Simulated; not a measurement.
**Geometry relaxation, with input and output: AlRu (part 2 of 2)**

Continued. System: AlRu (C2/c, 4 atoms in the cell). Method: DFT PBE, scalar-relativistic, plane waves, PAW, no spin polarisation; cutoff 420 eV, 6×6×4 k-mesh, Gaussian smearing of 0.1 eV. The structure was made by swapping elements on the sites of another compound; it need not be a known phase. It belongs to a series of runs on one base structure; here: tenorite type (C2/c, No. 15).

Geometry of the input (Å; fractional positions):
```
2.5614  -1.8717  0.0000
2.5614  1.8717  0.0000
-0.9297  0.0000  5.5319
Al -0.0000  0.5000  0.0000
Al 0.5000  -0.0000  0.5000
Ru 0.5816  0.4184  0.2500
Ru 0.4184  0.5816  0.7500
```

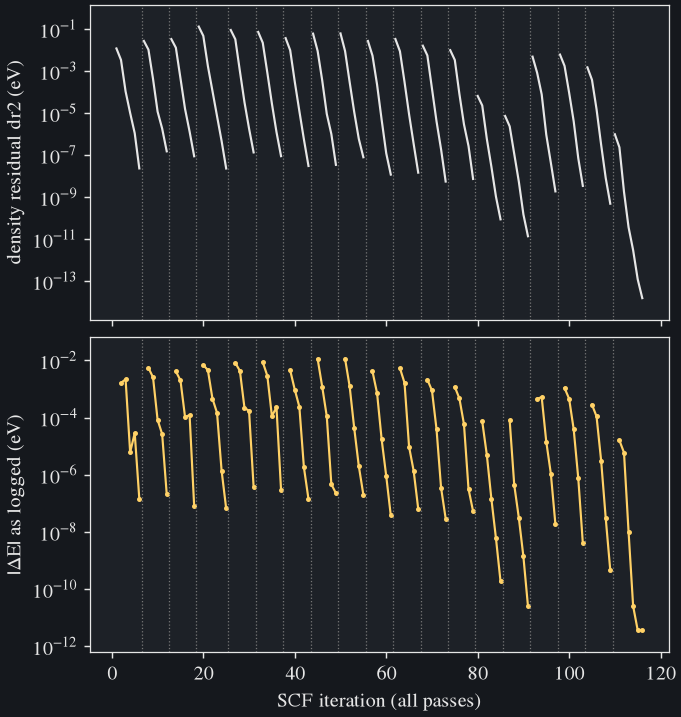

**Figure 1.** Convergence of the self-consistent field: density residual dr2 and size of the energy change against the SCF iteration. The dotted lines part the SCF passes of the relaxation: geometry steps, rejected trials and re-solves on a re-selected basis. The 19 passes take 6 to 7 iterations each, 116 in all.

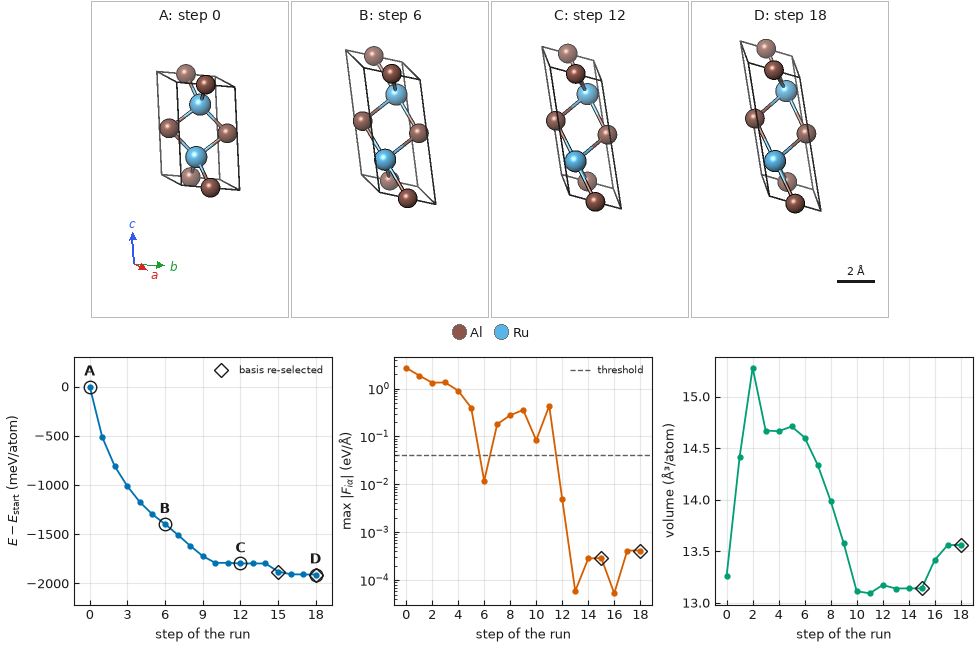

**Figure 2.** Frames of the relaxation (ball-and-stick view of the cell of the calculation, seen slightly off an axis) above the curves, on which the letters mark them (the first geometry is step 0 here and step 1 in the log).

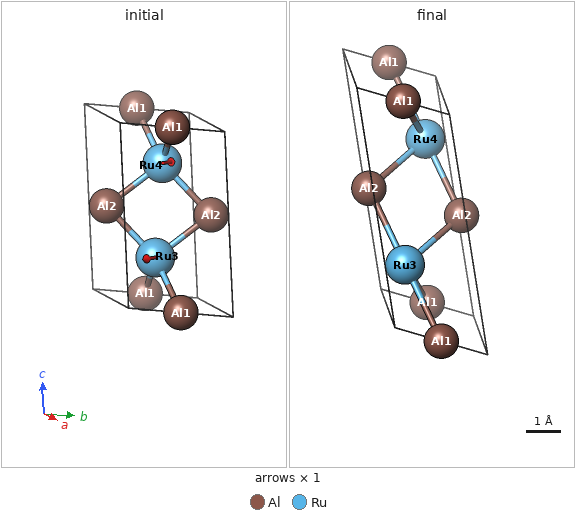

**Figure 3.** Before (left) and after (right) the relaxation, at one scale (ball-and-stick view of the cell of the calculation, seen slightly off an axis). The red arrows give the displacements (without the part carried along by the change of the cell), at true length. The largest moves relative to the cell, 0.72 Å, are those of Ru3 and Ru4. Al stays in place. The volume changes by +2.3 %, with a = b 3.172 → 3.016 Å (−4.9 %), c 5.610 → 7.331 Å (+30.7 %), α 97.7° → 114.3°, β 97.7° → 114.3°, γ 72.3° → 90.1°. Among the contacts that change: Al1–Ru3 3.917 → 2.601 Å. New near contacts form: Al1–Ru3 (3.92 → 2.60 Å), Al1–Ru4 (3.92 → 2.60 Å), Al2–Ru3 (3.92 → 2.60 Å), Al2–Ru4 (3.92 → 2.60 Å). Among the angles that change: Al1–Ru3–Al2 108.8° → 69.9°, Al1–Ru3–Al2 145.8° → 180.0°, Ru3–Al1–Ru4 84.3° → 109.2°. The space group (tolerance 0.01 Å) goes from C2/c (No. 15) to P4/mmm (No. 123). After 16 geometry steps the energy has fallen by 1909 meV per atom. The largest force component goes from 2.7 to 0.00041 eV/Å. Pressure: 66.36 GPa at the start and −0.27 GPa at the end. The energy change given includes the shifts at the re-selections in mid-walk, which come without any move. A last SCF at the same geometry on a re-selected plane-wave basis shifts the energy by −0.3 meV per atom. (Atoms are counted from 1 in the order of the input.)

```
basis re-selected at this cell: Δ(F+E_penalty+E_count) = -1.024e-3 eV, ΔP = +0.020 GPa vs the last step (what re-selecting the basis moved, of the pressure what is left beyond the Pulay correction that the steps carried, after the strain that the cell walked since its last selection, with what the two solves' SCF thresholds leave and, on support functions, any second-order correction that the steps lacked; it is no measure of the basis error at this ecutwfc). The dense FFT grid was sized anew with the basis: this SCF ran on 24×24×50 points, the steps before it on 24×24×48, so part of this shift can come from that change (see relax.cell in the input reference). This SCF's stress stands 3.53e-1 GPa from its target on what of the cell is left free (relax.cell.stress_tol is 4.00e-1 GPa) and its largest allowed force component is 4.14e-4 eV/Å (relax.f_tol is 4.00e-2 eV/Å): within both
SCF converged after 7 iterations
Free energy (F): -12834.949902 eV
Harris-Foulkes:  -12834.949902 eV  (|F-HF|=0.00e0)
Internal energy: -12834.932013 eV  (E = F + TS)
E sigma→0 (E₀):  -12834.940957 eV
Entropy (-TS):   -0.017888 eV (-4.472 meV/atom)
Fermi energy:    15.776550 eV
--- Per-component energies (eV) ---
  E_band       = -248.003997
  E_kinetic    = 1085.143687
  E_local      = -3621.055433  (includes V_loc(G=0)·N_el)
  E_nonlocal   = 709.024445
  E_hartree    = 1286.651326
  E_xc         = -463.963949
  E_vxc        = -540.807994  (∫ρ·V_xc dr)
  E_paw        = -7858.293312  (= ΣΔE_a)
  E_vpaw       = -453.611008  (= ΣTr[D̂ρ^β])
  E_aug_tail   = -0.000338  (compensation charges beyond the density's cutoff)
  E_ewald      = -3972.438438
  E_smearing   = -0.017888  (= −TS)
  E_closure    = 0.000000  (closes the sum)
  Σ components = -12834.949902   (vs F -12834.949902, Δ=0.00e0)
--- Forces (eV/Å), atoms counted from 1 ---
  atom   1  Al     0.00000000     0.00000000     0.00000000
  atom   2  Al     0.00000000     0.00000000     0.00000000
  atom   3  Ru     0.00000000     0.00041433    -0.00000000
  atom   4  Ru    -0.00000000    -0.00041433     0.00000000
  max |Σ_I F_I| component: 1.08e-19 eV/Å
--- Stress (GPa, compression-positive) ---
       -0.320247       0.000000       0.042462
        0.000000      -0.353372      -0.000000
        0.042462      -0.000000      -0.147386
  P = ⅓ Tr σ = -0.2737 GPa (-2.737 kbar)
--- Band table (eV; the first three rows and the last of 47) ---
  k-point 0: bands = ["-55.9179", "-55.9015", "-26.0998", "-25.8857", "-25.8639", "-25.8595", "-25.8455", "-25.8412", "6.2777", "10.1420", "10.4657", "12.3599", "12.3987", "13.2222", "14.2333", "14.2357", "16.0148", "16.0587", "16.0588", "16.2795", "18.2224", "21.7633", "21.7652"]
  k-point 1: bands = ["-55.9155", "-55.9039", "-26.0689", "-25.9174", "-25.8612", "-25.8569", "-25.8482", "-25.8439", "6.5760", "8.7306", "11.7667", "12.4610", "12.5046", "13.0841", "14.4394", "14.4417", "15.6995", "15.7001", "16.0523", "16.2393", "18.2654", "20.8200", "22.3438"]
  k-point 2: bands = ["-55.9097", "-55.9097", "-25.9935", "-25.9935", "-25.8547", "-25.8547", "-25.8505", "-25.8505", "7.4310", "7.4310", "12.4853", "12.4853", "12.7785", "12.7785", "15.0004", "15.0004", "15.0020", "15.0020", "16.1445", "16.1445", "19.0350", "19.0350", "23.7135"]
  k-point 46: bands = ["-55.8823", "-55.8823", "-26.0202", "-26.0202", "-26.0157", "-26.0157", "-25.9548", "-25.9548", "10.5095", "10.5095", "12.2036", "12.2036", "12.2108", "12.2108", "14.5123", "14.5123", "17.4074", "17.4074", "17.7415", "17.7415", "17.7552", "17.7552", "20.3246"]
--- Relaxed structure (17 steps of the walk, 17 accepted, 2 SCFs on fresh bases) ---
  F+E_penalty+E_count = -12834.94990154 eV   max|allowed force component| = 4.143e-4 eV/Å   (the final SCF, on the basis selected at the relaxed cell)
  cell:  # Å, volume = 54.2426 Å³
    - [2.0238326479633604, -2.1334099352286824, -0.6681410648419018]
    - [2.0238326479633604, 2.1334099352286824, -0.6681410648419016]
    - [-2.177632689214721, 3.2605868978296356e-16, 7.000385209207468]
  atoms:
    - { symbol: Al, position: [-2.42861286636753e-17, 0.49999999999999994, 6.938893903907228e-18] }
    - { symbol: Al, position: [0.4999999999999999, -5.551115123125783e-17, 0.5] }
    - { symbol: Ru, position: [0.7500105821316463, 0.24998941786835355, 0.25] }
    - { symbol: Ru, position: [0.24998941786835366, 0.7500105821316463, 0.7499999999999999] }
```

**Trajectory as extended XYZ (Å, eV, eV/Å), 18 of the 19 frames kept, from step=1 to step=19**
```
4
Lattice="2.5614 -1.8717 0.0000 2.5614 1.8717 0.0000 -0.9297 0.0000 5.5319" Properties=species:S:1:pos:R:3:forces:R:3 step=1 energy=-12827.31257 pressure_GPa=66.36
Al    1.2807    0.9359    0.0000    0.0000   0.0000   0.0000
Al    0.8158   -0.9359    2.7660    0.0000   0.0000   0.0000
Ru    2.3289   -0.3055    1.3830    0.0000  -2.7122   0.0000
Ru    1.8641    0.3055    4.1490    0.0000   2.7122   0.0000
4
Lattice="2.6361 -1.8942 -0.0251 2.6361 1.8942 -0.0251 -1.0110 0.0000 5.7836" Properties=species:S:1:pos:R:3:forces:R:3 step=2 energy=-12829.37343 pressure_GPa=36.07
Al    1.3180    0.9471   -0.0125    0.0000   0.0000   0.0000
Al    0.8125   -0.9471    2.8793    0.0000   0.0000   0.0000
Ru    2.3833   -0.3575    1.4208    0.0000  -1.8689   0.0000
Ru    1.8778    0.3575    4.3126    0.0000   1.8689   0.0000
4
Lattice="2.6974 -1.8920 -0.0645 2.6974 1.8920 -0.0645 -1.1184 0.0000 6.0142" Properties=species:S:1:pos:R:3:forces:R:3 step=3 energy=-12830.55726 pressure_GPa=17.07
Al    1.3487    0.9460   -0.0323    0.0000   0.0000   0.0000
Al    0.7895   -0.9460    2.9748    0.0000   0.0000   0.0000
Ru    2.4178   -0.4302    1.4390    0.0000  -1.3265   0.0000
Ru    1.8586    0.4302    4.4461    0.0000   1.3265   0.0000
4
Lattice="2.7059 -1.8097 -0.1682 2.7059 1.8097 -0.1682 -1.3454 0.0000 6.0753" Properties=species:S:1:pos:R:3:forces:R:3 step=4 energy=-12831.36246 pressure_GPa=13.50
Al    1.3529    0.9048   -0.0841    0.0000   0.0000   0.0000
Al    0.6802   -0.9048    2.9536    0.0000   0.0000   0.0000
Ru    2.3695   -0.6049    1.3507    0.0000  -1.3379   0.0000
Ru    1.6968    0.6049    4.3883    0.0000   1.3379   0.0000
4
Lattice="2.6739 -1.7929 -0.2578 2.6739 1.7929 -0.2578 -1.5274 0.0000 6.2649" Properties=species:S:1:pos:R:3:forces:R:3 step=5 energy=-12832.01152 pressure_GPa=6.42
Al    1.3369    0.8964   -0.1289    0.0000   0.0000   0.0000
Al    0.5733   -0.8964    3.0035    0.0000   0.0000   0.0000
Ru    2.2920   -0.7460    1.3084    0.0000  -0.9031   0.0000
Ru    1.5284    0.7460    4.4408    0.0000   0.9031   0.0000
4
Lattice="2.5807 -1.8213 -0.3403 2.5807 1.8213 -0.3403 -1.6717 0.0000 6.4796" Properties=species:S:1:pos:R:3:forces:R:3 step=6 energy=-12832.50616 pressure_GPa=0.55
Al    1.2903    0.9106   -0.1701    0.0000   0.0000   0.0000
Al    0.4545   -0.9106    3.0697    0.0000   0.0000   0.0000
Ru    2.1628   -0.8617    1.2796    0.0000  -0.3974   0.0000
Ru    1.3269    0.8617    4.5194    0.0000   0.3974   0.0000
4
Lattice="2.4830 -1.8706 -0.4062 2.4830 1.8706 -0.4062 -1.7786 0.0000 6.5783" Properties=species:S:1:pos:R:3:forces:R:3 step=7 energy=-12832.89979 pressure_GPa=-2.32
Al    1.2415    0.9353   -0.2031    0.0000   0.0000   0.0000
Al    0.3522   -0.9353    3.0861    0.0000   0.0000   0.0000
Ru    2.0383   -0.9365    1.2384    0.0000   0.0118   0.0000
Ru    1.1491    0.9365    4.5275    0.0000  -0.0118   0.0000
4
Lattice="2.3797 -1.9275 -0.4611 2.3797 1.9275 -0.4611 -1.8597 0.0000 6.6116" Properties=species:S:1:pos:R:3:forces:R:3 step=8 energy=-12833.32956 pressure_GPa=-3.29
Al    1.1899    0.9638   -0.2306    0.0000   0.0000   0.0000
Al    0.2600   -0.9638    3.0753    0.0000   0.0000   0.0000
Ru    1.9148   -0.9812    1.1918    0.0000   0.1797   0.0000
Ru    0.9850    0.9812    4.4976    0.0000  -0.1797   0.0000
4
Lattice="2.2730 -1.9838 -0.5142 2.2730 1.9838 -0.5142 -1.9357 0.0000 6.6414" Properties=species:S:1:pos:R:3:forces:R:3 step=9 energy=-12833.77869 pressure_GPa=-3.63
Al    1.1365    0.9919   -0.2571    0.0000   0.0000   0.0000
Al    0.1687   -0.9919    3.0636    0.0000   0.0000   0.0000
Ru    1.7891   -1.0192    1.1461    0.0000   0.2771   0.0000
Ru    0.8213    1.0192    4.4668    0.0000  -0.2771   0.0000
4
Lattice="2.0523 -2.0897 -0.6016 2.0523 2.0897 -0.6016 -2.0443 0.0000 6.7144" Properties=species:S:1:pos:R:3:forces:R:3 step=11 energy=-12834.47549 pressure_GPa=0.95
Al    1.0261    1.0448   -0.3008    0.0000   0.0000   0.0000
Al    0.0040   -1.0448    3.0564    0.0000   0.0000   0.0000
Ru    1.5412   -1.0528    1.0770    0.0000   0.0831   0.0000
Ru    0.5191    1.0528    4.4342    0.0000  -0.0831   0.0000
4
Lattice="2.0147 -2.1303 -0.5899 2.0147 2.1303 -0.5899 -2.0054 0.0000 6.6882" Properties=species:S:1:pos:R:3:forces:R:3 step=12 energy=-12834.47590 pressure_GPa=1.59
Al    1.0074    1.0651   -0.2950    0.0000   0.0000   0.0000
Al    0.0047   -1.0651    3.0491    0.0000   0.0000   0.0000
Ru    1.5134   -1.0177    1.0821    0.0000  -0.4353   0.0000
Ru    0.5107    1.0177    4.4262    0.0000   0.4353   0.0000
4
Lattice="2.0270 -2.1274 -0.6051 2.0270 2.1274 -0.6051 -2.0426 0.0000 6.7193" Properties=species:S:1:pos:R:3:forces:R:3 step=13 energy=-12834.50032 pressure_GPa=-0.83
Al    1.0135    1.0637   -0.3025    0.0000   0.0000   0.0000
Al   -0.0078   -1.0637    3.0571    0.0000   0.0000   0.0000
Ru    1.5164   -1.0642    1.0747    0.0000   0.0049   0.0000
Ru    0.4950    1.0642    4.4344    0.0000  -0.0049   0.0000
4
Lattice="2.0272 -2.1291 -0.6023 2.0272 2.1291 -0.6023 -2.0366 0.0000 6.6932" Properties=species:S:1:pos:R:3:forces:R:3 step=14 energy=-12834.50105 pressure_GPa=0.15
Al    1.0136    1.0646   -0.3011    0.0000   0.0000   0.0000
Al   -0.0047   -1.0646    3.0455    0.0000   0.0000   0.0000
Ru    1.5181   -1.0646    1.0710    0.0000   0.0001   0.0000
Ru    0.4998    1.0646    4.4177    0.0000  -0.0001   0.0000
4
Lattice="2.0259 -2.1286 -0.6031 2.0259 2.1286 -0.6031 -2.0378 0.0000 6.7010" Properties=species:S:1:pos:R:3:forces:R:3 step=15 energy=-12834.50116 pressure_GPa=0.01
Al    1.0129    1.0643   -0.3015    0.0000   0.0000   0.0000
Al   -0.0060   -1.0643    3.0490    0.0000   0.0000   0.0000
Ru    1.5164   -1.0643    1.0722    0.0000   0.0003   0.0000
Ru    0.4975    1.0643    4.4227    0.0000  -0.0003   0.0000
4
Lattice="2.0259 -2.1286 -0.6031 2.0259 2.1286 -0.6031 -2.0378 0.0000 6.7010" Properties=species:S:1:pos:R:3:forces:R:3 step=16 energy=-12834.82780 pressure_GPa=7.17
Al    1.0129    1.0643   -0.3015    0.0000   0.0000   0.0000
Al   -0.0060   -1.0643    3.0490    0.0000   0.0000   0.0000
Ru    1.5164   -1.0643    1.0722    0.0000   0.0003   0.0000
Ru    0.4975    1.0643    4.4227    0.0000  -0.0003   0.0000
4
Lattice="2.0217 -2.1318 -0.6482 2.0217 2.1318 -0.6482 -2.1338 0.0000 6.9100" Properties=species:S:1:pos:R:3:forces:R:3 step=17 energy=-12834.93918 pressure_GPa=1.98
Al    1.0109    1.0659   -0.3241    0.0000   0.0000   0.0000
Al   -0.0560   -1.0659    3.1309    0.0000   0.0000   0.0000
Ru    1.4883   -1.0659    1.0793    0.0000  -0.0001   0.0000
Ru    0.4214    1.0659    4.5343    0.0000   0.0001   0.0000
4
Lattice="2.0238 -2.1334 -0.6681 2.0238 2.1334 -0.6681 -2.1776 0.0000 7.0004" Properties=species:S:1:pos:R:3:forces:R:3 step=18 energy=-12834.94888 pressure_GPa=-0.29
Al    1.0119    1.0667   -0.3341    0.0000   0.0000   0.0000
Al   -0.0769   -1.0667    3.1661    0.0000   0.0000   0.0000
Ru    1.4794   -1.0668    1.0820    0.0000   0.0004   0.0000
Ru    0.3906    1.0668    4.5821    0.0000  -0.0004   0.0000
4
Lattice="2.0238 -2.1334 -0.6681 2.0238 2.1334 -0.6681 -2.1776 0.0000 7.0004" Properties=species:S:1:pos:R:3:forces:R:3 step=19 energy=-12834.94990 pressure_GPa=-0.27
Al    1.0119    1.0667   -0.3341    0.0000   0.0000   0.0000
Al   -0.0769   -1.0667    3.1661    0.0000   0.0000   0.0000
Ru    1.4794   -1.0668    1.0820    0.0000   0.0004   0.0000
Ru    0.3906    1.0668    4.5821    0.0000  -0.0004   0.0000
```

**Summary**

```csv
quantity,value
outcome,converged
space group (tolerance 0.01 Å),C2/c (15) → P4/mmm (123)
electrons treated,38
free energy,−12834.9499 eV
Fermi energy,15.777 eV
gap on the k-point mesh,none (metallic)
pressure,−0.27 GPa
final volume,54.24 Å³
largest force (length of the vector) at the end,under 0.001 eV/Å
final cell,"a = 3.016 Å, b = 3.016 Å, c = 7.331 Å, α = 114.26°, β = 114.26°, γ = 90.06°"
hardware,"1 thread of Intel Xeon (Granite Rapids), 192 GiB of memory available, shared host"
wall time,31 s
peak memory,0.39 GiB
```
